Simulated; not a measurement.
# A series of single points on Cs4I

System: Cs4I (Pm-3m, 5 atoms in the cell).
Method: DFT PBE, scalar-relativistic, plane waves, PAW, no spin polarisation.

The 6 runs differ only in the geometry, by an even scaling of the cell at fixed fractional positions. The structure was made by a generator, so it may or may not be a known phase.

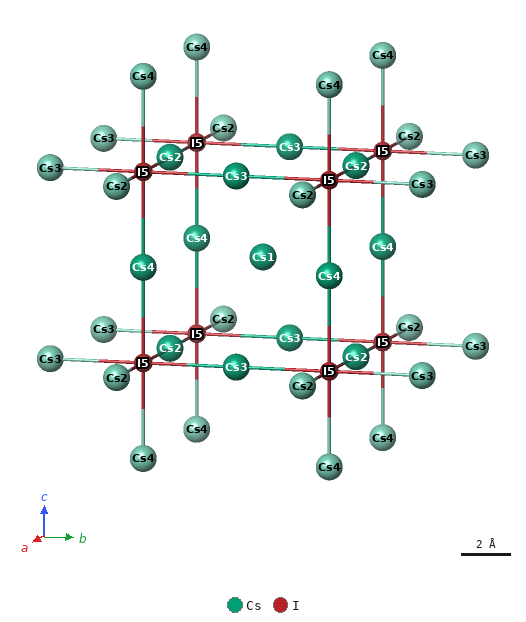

Figure 1. The structure of run 4 (ball-and-stick view of the cell of the calculation, seen slightly off an axis; neighbours outside the cell are drawn fainter; atoms are numbered from 1 in the order of the input).

**Input of run 4**
```yaml
crystal:
  lattice:
    - [7.9115510465, 0.0, 0.0]
    - [0.0, 7.9115510465, 0.0]
    - [0.0, 0.0, 7.9115510465]
  atoms:
    - { symbol: Cs, position: [0.5, 0.5, 0.5] }
    - { symbol: Cs, position: [0.5, 0.0, 0.0] }
    - { symbol: Cs, position: [0.0, 0.5, 0.0] }
    - { symbol: Cs, position: [0.0, 0.0, 0.5] }
    - { symbol: I, position: [0.0, 0.0, 0.0] }
basis:
  ecutwfc: 420
kpoints:
  mp_grid: { grid: [6, 6, 6] }
hamiltonian:
  xc: pbe
scf:
  occupations: { method: gaussian, width: 0.1 }
output:
  forces: true
  stress: true
  eigenvalues: true
```

Command:
```bash
dft run input.yaml --threads 1 --pin off --max-ram 2048MiB --backend cpu --events-out ev --progress --plain --runs-dir out
```

Lattice vectors (Å) and fractional positions of run 4:
```
   7.911551    0.000000    0.000000
   0.000000    7.911551    0.000000
   0.000000    0.000000    7.911551
Cs  0.500000  0.500000  0.500000
Cs  0.500000  0.000000  0.000000
Cs  0.000000  0.500000  0.000000
Cs  0.000000  0.000000  0.500000
I   0.000000  0.000000  0.000000
```

Run 2 differs from it as follows:
```diff
-    - [7.9115510465, 0.0, 0.0]
-    - [0.0, 7.9115510465, 0.0]
-    - [0.0, 0.0, 7.9115510465]
+    - [7.5915366045, 0.0, 0.0]
+    - [0.0, 7.5915366045, 0.0]
+    - [0.0, 0.0, 7.5915366045]
```

**Results, with one run withheld**

```tsv
run	volume per atom (Å³)	free energy per atom, from the lowest run given (meV)	pressure (GPa)
1	84.618	18.68	0.60
2	87.502	?	?
3	93.272	0.35	0.12
4	99.041	0.00	−0.09
5	101.926	2.37	−0.17
6	105.772	7.63	−0.26
```

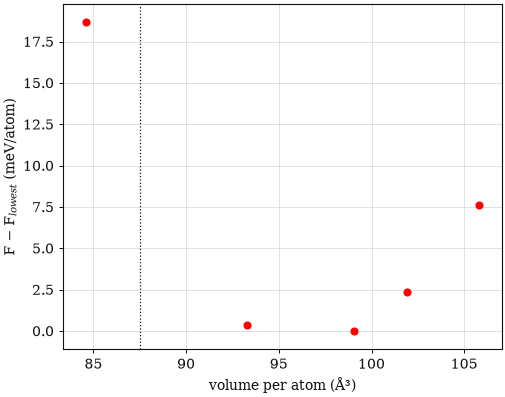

Figure 2. Free energy per atom of the runs given; the dotted line marks run 2.

What should run 2 give?

A cubic polynomial in V^(−2/3) (the Birch–Murnaghan form), fitted to the 5 runs given, misses them by under 0.01 meV per atom. With x = V^(−2/3) − 0.04755 Å⁻², it reads F = −0.77268 − 63.784 x + 1.0324e+06 x² + 4.2478e+06 x³ (meV per atom). At run 2 it gives 9.64 meV per atom, and the run itself gives 9.65. The slope of the fit gives a pressure −dF/dV of 0.41 GPa there, and the run prints 0.41 GPa. The fit has its minimum at 96.350 Å³ per atom, where V d²F/dV² gives 3.46 GPa: the bulk modulus at this level, since symmetry fixes the shape and the positions.

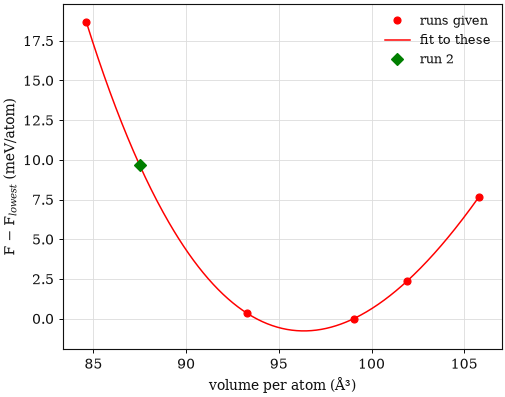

Figure 3. The fit and the withheld run.

**Output, shortened to warnings, some set-up lines, iterations and results (run 2)**
```
Basis set: ecut = 420 eV, 8409 PW (Γ), exchange–correlation on 108×108×108 points (8 copies of the dense FFT grid, shifted against one another)
Symmetry: 48 space group operations
k-points: 20 of 216
Initial density: superposition of atomic densities (neutral atoms: chi_scale 0, normalization atom), corrected by the library's trained network
[...]
SCF iter   1: F=—  HF=-30198.828404 eV  |F-HF|=—  |Δ(HF+E_count)|=         —  Δρ=6.58e-4  dr2=1.10e-2  ethr=1.77e-3  ⟨swp⟩=11.1  Hψ=3263  notcnv=0
SCF iter   2: F=—  HF=-30198.828282 eV  |F-HF|=—  |Δ(HF+E_count)|=   1.21e-4  Δρ=4.80e-4  dr2=7.72e-3  ethr=2.07e-5  ⟨swp⟩=3.0  Hψ=1390  notcnv=0  defer=2
SCF iter   3: F=—  HF=-30198.827182 eV  |F-HF|=—  |Δ(HF+E_count)|=   1.10e-3  Δρ=2.42e-4  dr2=2.88e-3  ethr=1.46e-5  ⟨swp⟩=2.0  Hψ=667  notcnv=0  defer=2
SCF iter   4: F=—  HF=-30198.826057 eV  |F-HF|=—  |Δ(HF+E_count)|=   1.12e-3  Δρ=1.23e-4  dr2=1.97e-4  ethr=5.44e-6  ⟨swp⟩=2.4  Hψ=780  notcnv=0  defer=2
SCF iter   5: F=—  HF=-30198.826088 eV  |F-HF|=—  |Δ(HF+E_count)|=   3.10e-5  Δρ=3.94e-5  dr2=1.10e-5  ethr=3.72e-7  ⟨swp⟩=3.0  Hψ=1060  notcnv=0  defer=2
SCF iter   6: F=—  HF=-30198.826226 eV  |F-HF|=—  |Δ(HF+E_count)|=   1.37e-4  Δρ=1.17e-5  dr2=2.05e-6  ethr=2.08e-8  ⟨swp⟩=2.1  Hψ=1171  notcnv=0  defer=2
SCF iter   7: F=—  HF=-30198.826226 eV  |F-HF|=—  |Δ(HF+E_count)|=   1.62e-7  Δρ=6.05e-6  dr2=5.01e-7  ethr=3.87e-9  ⟨swp⟩=2.2  Hψ=1182  notcnv=0  defer=2
SCF iter   8: F=-30198.826226 eV  HF=-30198.826226 eV  |F-HF|=1.11e-8  |Δ(HF+E_count)|=   1.18e-7  Δρ=1.99e-6  dr2=5.13e-8  ethr=1.89e-10  ⟨swp⟩=10.1  Hψ=4123  notcnv=0
SCF 1 converged in 8 iterations: F = -30198.826226 eV  dr2 = 5.13e-8
SCF converged after 8 iterations
Free energy (F): -30198.826226 eV
Harris-Foulkes:  -30198.826226 eV  (|F-HF|=1.11e-8)
Internal energy: -30198.810308 eV  (E = F + TS)
E sigma→0 (E₀):  -30198.818267 eV
Entropy (-TS):   -0.015918 eV (-3.184 meV/atom)
Fermi energy:    3.487986 eV
--- Per-component energies (eV) ---
  E_band       = -782.177392
  E_kinetic    = 754.872819
  E_local      = -4714.389395  (includes V_loc(G=0)·N_el)
  E_nonlocal   = 30.525435
  E_hartree    = 2138.770868
  E_xc         = -822.018158
  E_vxc        = -629.993243  (∫ρ·V_xc dr)
  E_paw        = -25083.804958  (= ΣΔE_a)
  E_vpaw       = -500.730871  (= ΣTr[D̂ρ^β])
  E_aug_tail   = -0.000016  (compensation charges beyond the density's cutoff)
  E_ewald      = -2502.766903
  E_smearing   = -0.015918  (= −TS)
  E_closure    = 0.000000  (closes the sum)
  Σ components = -30198.826226   (vs F -30198.826226, Δ=0.00e0)
--- Forces (eV/Å), atoms counted from 1 ---
  atom   1  Cs     0.00000000    -0.00000000    -0.00000000
  atom   2  Cs    -0.00000000    -0.00000000     0.00000000
  atom   3  Cs     0.00000000     0.00000000    -0.00000000
  atom   4  Cs     0.00000000     0.00000000     0.00000000
  atom   5  I     -0.00000000     0.00000000     0.00000000
  max |Σ_I F_I| component: 1.32e-29 eV/Å
--- Stress (GPa, compression-positive) ---
        0.411440       0.000000       0.000000
        0.000000       0.411440       0.000000
       -0.000000       0.000000       0.411440
  P = ⅓ Tr σ = 0.4114 GPa (4.114 kbar)
```

Notes: The cell holds an odd number of electrons but the run has no spin polarisation.

Time and hardware: 6 timed runs behind this (PBE single point; inputs of 5 atoms) took 19 to 26 s of wall time each (median 22 s), on one thread of Intel Xeon Platinum 8259CL (Skylake/Cascade Lake). The hosts were shared, so the times are rough. The program was a development build.
